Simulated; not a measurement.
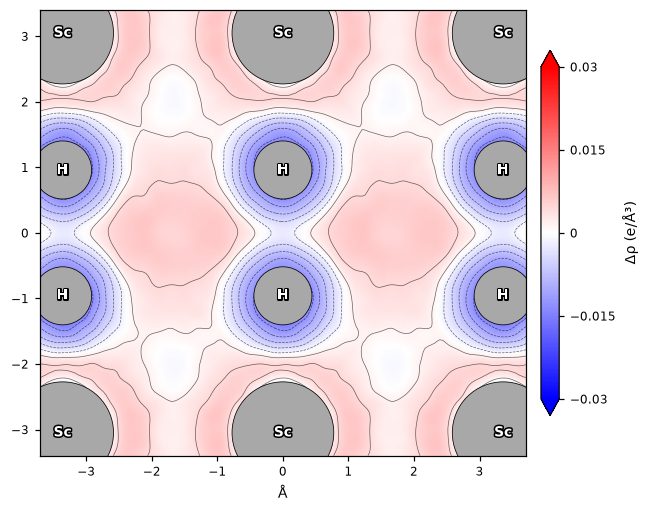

ScH3. Difference of the valence pseudo-densities of two functionals at the same geometry, on the (010) plane of the calculation cell: PBE less r2SCAN.

Space group P6₃/mmc; a generated structure, not necessarily the stable one.

Both computed with an electronic-structure code (plane waves, PAW), on the same k-point mesh. Grey discs cover the atomic cores.

Where does the change of functional move the electrons?

Answer. Against r2SCAN, PBE gives more density around Sc (+0.004 e/Å³ on average at 1.2 Å from the nucleus), less density around H (−0.009 e/Å³ on average at 0.6 Å from the nucleus), less density in the space between the atoms (−0.003 e/Å³ on average) and a change of +0.004 e/Å³ at the midpoint of Sc–H.

Wall-clock times with 8 atoms in the input: PBE single point, 43 s; r2SCAN single point, 43 s. They ran on one thread of AMD EPYC 9R45 (Zen 5). Each time covers all that its run computed. The hosts were shared with other jobs. The program was a development build.
